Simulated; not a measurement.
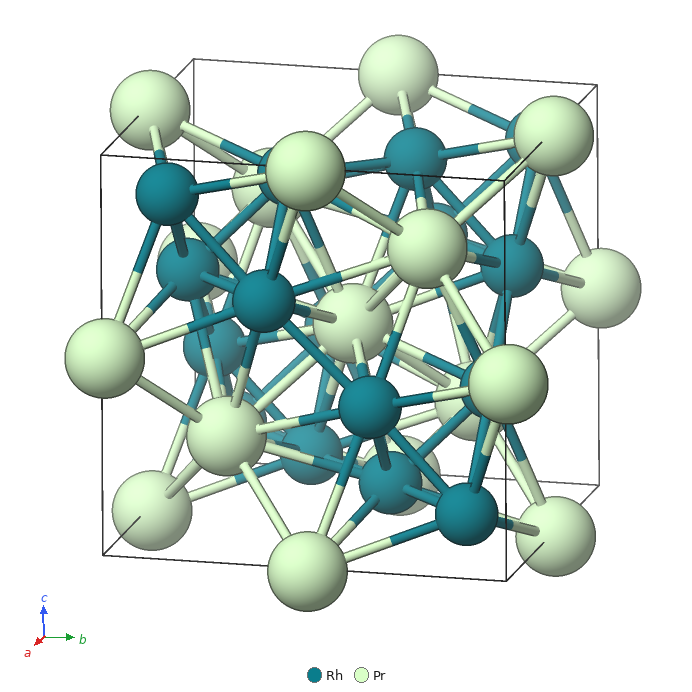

Ball-and-stick representation of a periodic structure, projected slightly off an axis. The parallelepiped is the drawn cell (a repeat of the simulation cell).

The lattice constants are a = 7.61 Å, b = 7.68 Å, c = 7.66 Å, α = 90.28°, β = 88.78°, γ = 89.22°.

The composition is PrRh₂.

Question: Describe the environment of the Pr atoms.

Answer: Each Pr has twelve Rh and four Pr (about 3.1 to 3.3 Å to Rh, 3.2 to 3.4 Å to Pr).

Question: How do the bonded atoms link up through the crystal?

Answer: The bonds build a three-dimensional framework.

Question: What structure would it have without the distortion?

Answer: It is a distorted form of a face-centred cubic structure, space group Fd-3m (No. 227) within 0.45 Å: cubic Laves phase (C15, MgCu₂ type).

The model is a known structure type with the cell strained and the atoms shaken on purpose; its atoms and cell weren't optimised. A calculation with the program used it as input.

The run behind this (6 atoms in its input) took 4.2 min (wall time) on 2 threads (processor not recorded). The program was a development build.
